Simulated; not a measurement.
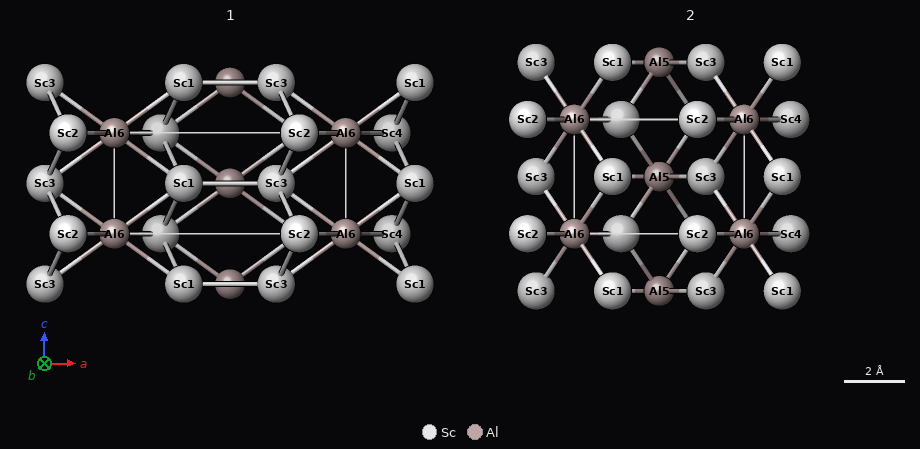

Two geometries of crystalline Sc2Al (built on the CaCl2 type) (coarse preliminary run), drawn at one scale. One is the start of a relaxation, the other its converged end. Style: ball-and-stick. Shown: the cell of the calculation, along the b axis.

All numbers below come from DFT r2SCAN, scalar-relativistic, plane waves, PAW. Set-up: plane-wave cutoff 500 eV; k-point mesh 4 × 4 × 4; occupations gaussian; smearing width 0.1 eV; no spin polarisation; cell and atoms relaxed; force threshold 0.04 eV/Å; at most 70 steps.

Q: Which geometry has the lower energy?

A: Structure 1 is the relaxed one. Case: CaCl2 type (Pnnm, No. 58). After 13 accepted moves (16 points after the start) the energy has fallen by 650 meV per atom. Largest force component: 0.46 eV/Å at the start, 0.0011 eV/Å at the end. The pressure goes from 18.29 to 0.07 GPa. The line search rejected the trial step at point 11 of the run, counted from 0. At 2 points the geometry stayed and the basis and grid were re-selected for the new cell (energy shift of 7.8 meV per atom at most each time). The largest moves relative to the cell, 1.08 Å, are those of Sc1, Sc2, Sc3 and Sc4. Sc3 goes along [−1 −2 0]. Al stays in place. The drawn cell changes as follows: a 5.741 → 7.822 Å (+36.3 %), b 5.915 → 5.165 Å (−12.7 %), c 3.864 → 3.408 Å (−11.8 %); the volume changes by +5.0 %. Among the contacts that change: Sc1–Sc3 3.311 → 4.690 Å, Sc1–Al5 4.294 → 3.020 Å, Sc1–Sc3 (another image) 3.776 → 3.132 Å, Sc1–Al5 (another image) 2.488 → 3.021 Å. New near contacts form, among them: Sc1–Al5 (4.29 → 3.02 Å), Sc1–Sc3 (3.78 → 3.13 Å), Sc2–Al6 (4.29 → 3.02 Å), Sc2–Sc4 (3.78 → 3.13 Å). Bond angles that change, for instance: Al6–Sc3–Al6 98.8° → 72.0°, Sc1–Al6–Sc3 81.2° → 108.0°, Sc1–Al6–Sc1 98.8° → 72.0°. The space group (tolerance 0.01 Å) goes from Pnnm (No. 58) to Immm (No. 71).

Limits of the set-up: the k-point mesh may be coarse for a cell with partly filled bands.

Cost: the r2SCAN cell relaxation behind this (6 atoms in its input) needed 6.4 min (wall time) on one thread of Arm Neoverse V1, with a peak memory of 0.72 GiB. The command was `dft run input.yaml --threads 1 --pin off --max-ram 3072MiB --backend cpu --events-out ev --progress --plain --runs-dir out`. The host was shared, so the time is rough. The program was a development build.
